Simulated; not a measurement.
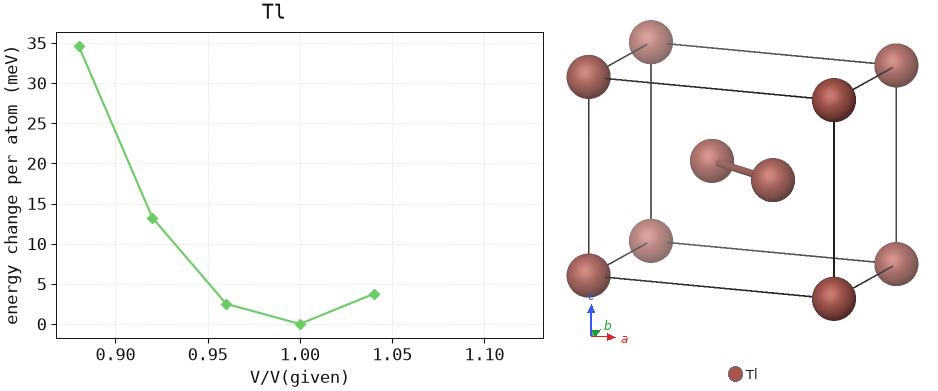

Plotted: energy change per atom against V/V(given) for Tl, space group P6/mmm (No. 191). The conventional cell is drawn beside the plot.

Cell as given: a = 5.775 Å, b = 5.775 Å, c = 3.547 Å, α = 90.00°, β = 90.00°, γ = 120.00°; 3 atoms.

Calculation: plane-wave DFT, scalar-relativistic PAW made under PBE with cores redone for the functional, no dispersion; the given relaxed cell is scaled uniformly, energy at zero smearing counts from the unscaled cell, pressure at the given Fermi-Dirac smearing is positive in compression. Level: RPBE, no spin polarisation.

- wave cutoff: 420 eV
- smearing width: 0.1 eV
- k mesh: 7×7×10

V(given) is 34.14 Å³/atom.

The points at V/V(given) 1.08 and 1.12 are left out of the plot. What values does the calculation give there?

| V/V(given) | energy change per atom (meV) |
| --- | --- |
| 1.08 | 12.31 |
| 1.12 | 24.55 |

Run times: 7 timed runs behind this (RPBE equation of state; inputs of 3 atoms) took 2.8 to 4.6 s of wall time each (median 3.2 s), on 2 threads of Intel Xeon Platinum 8259CL (Skylake/Cascade Lake). The hosts were shared, and the program was a development build.
